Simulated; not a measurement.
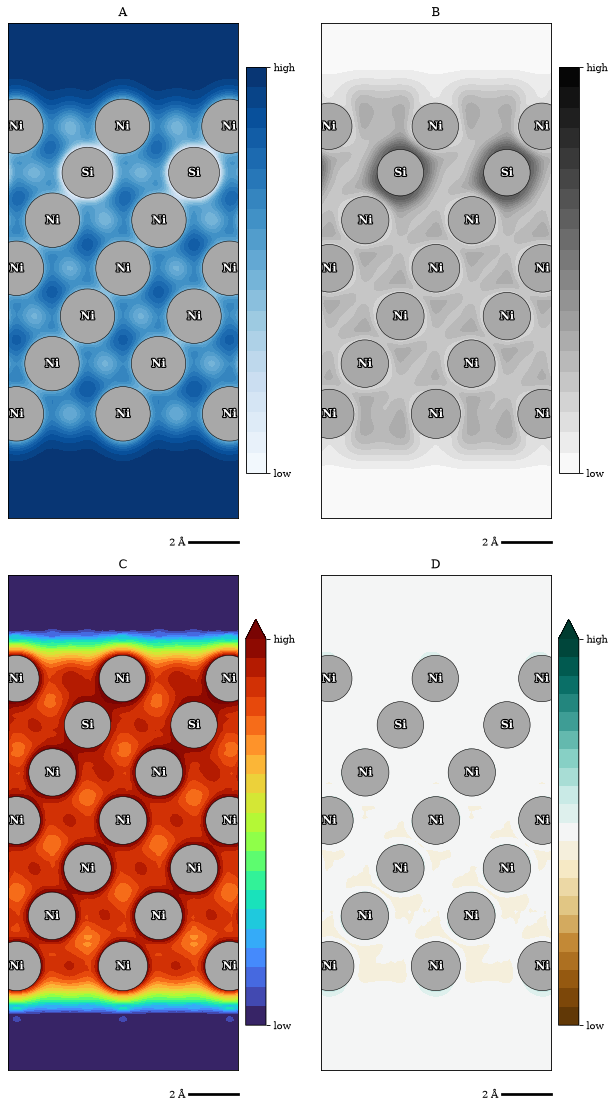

SiNi₂₀ (slab): 4 fields on the (11̄0) plane of the calculation cell, a cut from vacuum to vacuum, with unlabelled colour scales. Grey discs cover the atomic cores.

Relaxed with some atoms or directions held in place (force components of up to 0.7 eV/Å remain); spin-polarised.

All numbers below come from an electronic-structure code, DFT LDA, scalar-relativistic, plane waves, PAW.

Question: Match the panels to the quantities (electron localisation function, electrostatic potential energy of an electron, spin density and valence pseudo-density).

Answer: Panel A: electrostatic potential energy of an electron (low next to the atoms, rising into the space between them). Panel B: electron localisation function. Panel C: valence pseudo-density. Panel D: spin density (confined to the magnetic sites and close to zero elsewhere). From the grid: Si–Ni (2.35 Å): the density is about 0.44 e/Å³ at the midpoint; the ELF peaks at about 0.65 in the valence shell of Si, 0.9 Å from its nucleus, and is about 0.45 at the midpoint. Ni–Ni (2.40 Å): ρ at the midpoint is about 0.38 e/Å³; the ELF is about 0.25 at the midpoint: no shared electron pair shows on this line.

The LDA relaxation behind this (21 atoms in its input) took 19 min of wall time on 4 threads of Intel Xeon Platinum 8375C (Ice Lake), with a peak memory of 2.9 GiB. The command was `dft run input.yaml --threads 4 --pin off --max-ram 14336MiB --backend cpu --events-out ev --progress --plain --runs-dir out`. The host was shared, so the time is rough. The program was a development build.
